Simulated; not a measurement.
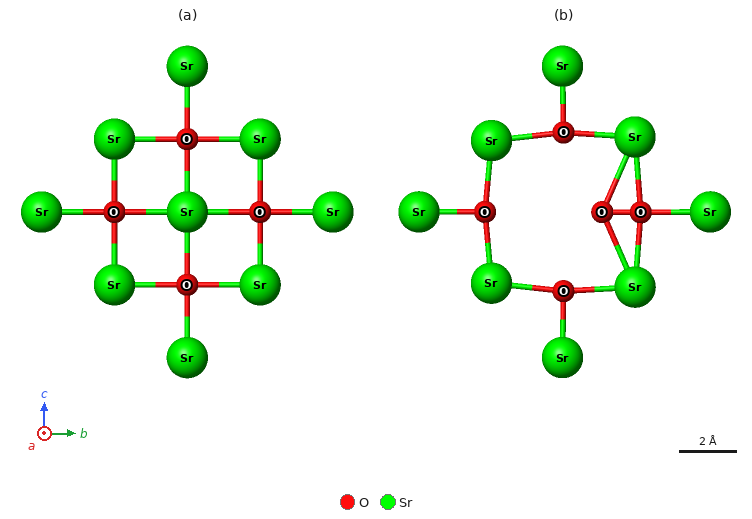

Left: perfect SrO. Right: the same region with one point defect, after relaxing the atoms in a supercell of 64 sites. Style: ball-and-stick. Shown: the atoms within 5.4 Å of one point, in a slice 4.2 Å thick across the line of sight, along the a axis.

Level of theory: DFT, PBEsol, PAW, plane waves. Settings: plane-wave cutoff 420 eV; k-point mesh 1 × 1 × 1; mesh shifted by (0.25, 0.25, 0.25); collinear spin. Fermi-Dirac smearing of 0.01 eV. A uniform background neutralises the charged cell. The axes drawn are those of the host's conventional cell.

What kind of defect was made?

A strontium atom is replaced by oxygen.

The charge state of the cell is +3.

What does the relaxation do around it?

In the host the Sr atom has 6 O at 2.56 Å; the O atom ends with 1 O at 1.35 Å. Of the host's atoms, an oxygen atom moves furthest from its site, by 0.23 Å. The O atom itself moves about 1.37 Å from where it was put, the exact value depending on how a shift of the host is counted. The cell's net moment is 5.00 μB.

Limits of the set-up: the cell is charged, on a uniform background, and energies carry no finite-size correction.

Run time: the PBEsol relaxation behind this (64 atoms in its input) took 44 s (wall time) on one NVIDIA GB300 GPU, with 8 threads of Arm Neoverse V2. The command was `dft run in.yaml --threads 8 --pin off --max-ram 118750MiB --runs-dir r --events-out ev --progress --plain --backend cuda --devices 0,`. The machine was shared, and the program was a development build.
